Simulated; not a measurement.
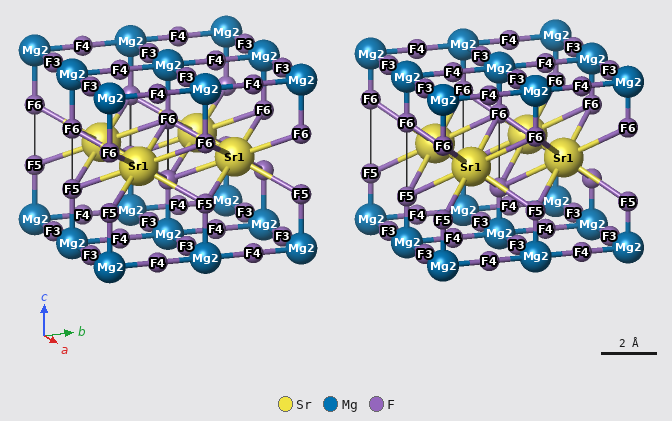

Two geometries of crystalline SrMgF₄ (built on the RbAlF4 type) (coarse preliminary run), drawn at one scale. One is the start of a relaxation, the other its converged end. A ball-and-stick model of the cell of the calculation, repeated 2 × 2 × 1 with one cell outlined, seen slightly off an axis.

Level of theory: DFT PBE, scalar-relativistic, plane waves, PAW. Settings: plane-wave cutoff 420 eV; k-point mesh 6 × 6 × 4; occupations gaussian; smearing width 0.1 eV; no spin polarisation; cell and atoms relaxed; force threshold 0.04 eV/Å; at most 70 steps.

> Which of the two is the end point?

The left one is the relaxed one. Case: RbAlF4 type (P4/mmm, No. 123). After 6 accepted moves (8 points after the start) the energy has fallen by 1.792 eV per cell of the calculation. Largest force component: 6 eV/Å at the start, 0.0015 eV/Å at the end. The pressure goes from 14.35 to 0.14 GPa. The SCF was repeated twice at an unchanged geometry on a basis and grid sized afresh for the cell, which shifted the energy by 39.2 meV per cell of the calculation at most. The largest moves relative to the cell, 0.28 Å, are those of F5 and F6. F6 goes along −c. Mg and Sr stay in place. The volume changes by +9.3 %, with a = b 3.630 → 3.761 Å (+3.6 %), c 6.257 → 6.374 Å (+1.9 %). Near-neighbour distances that change, for instance: Mg2–F5 1.733 → 2.047 Å, Mg2–F3 1.815 → 1.880 Å, Sr1–F5 2.922 → 2.893 Å. Among the angles between lasting bonds that change: Sr1–F5–Sr1 122.9° → 133.6°, Sr1–F5–Mg2 118.5° → 113.2°, Sr1–F5–Sr1 76.8° → 81.1°. The space group stays P4/mmm (No. 123).

The PBE cell relaxation behind this (6 atoms in its input) needed 51 s of wall time on one thread of Arm Neoverse V1, with a peak memory of 0.37 GiB. Launch command: `dft run input.yaml --threads 1 --pin off --max-ram 2560MiB --backend cpu --events-out ev --progress --plain --runs-dir out`. The host was shared, and the program was a development build.
